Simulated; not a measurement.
System: Mo (space group Fm-3m).

How it was computed, with an electronic-structure code: plane-wave DFT, scalar-relativistic PAW made under PBE with cores redone for the functional, no dispersion; the given relaxed cell is scaled uniformly, energy at zero smearing counts from the unscaled cell, pressure at the given Fermi-Dirac smearing is positive in compression. All runs: no spin polarisation.

- smearing width: 0.1 eV
- k mesh: 15×15×15

Settings that differ: r2SCAN: wave cutoff 500 eV; PBE: wave cutoff 420 eV; V(given) differs: r2SCAN 15.86 Å³/atom, PBE 16.04 Å³/atom.

What does the calculation give for the pressure against V/V(given), with one curve for each functional? The cases: r2SCAN; PBE.

The fitted equilibrium volumes, smallest first, are r2SCAN 15.86, PBE 16.04 Å³/atom. The fitted bulk moduli, smallest first, are PBE 239, r2SCAN 252 GPa. For r2SCAN, the pressure falls from 41.33 GPa at V/V(given) 0.88 to −22.42 GPa at 1.12, and changes sign near 1.00. For PBE, the pressure falls from 39.61 GPa at V/V(given) 0.88 to −21.18 GPa at 1.12, and changes sign near 1.00.

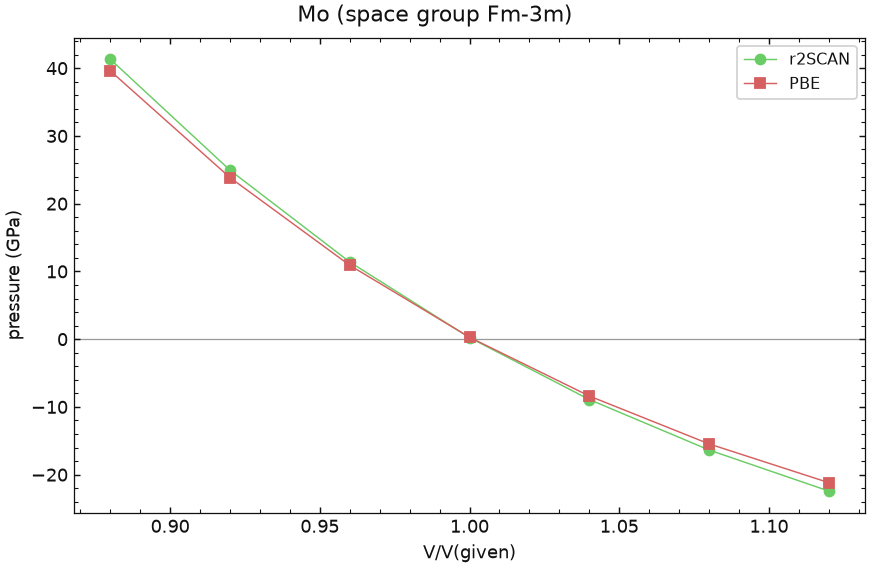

Wall-clock times: PBE equation of state (7 runs), 1.8 to 2.9 s each; r2SCAN equation of state (7 runs), 4.9 to 7.8 s each. They ran on one thread of Intel Xeon Platinum 8259CL (Skylake/Cascade Lake). This isn't a like-for-like benchmark. The hosts were shared, and the program was a development build.
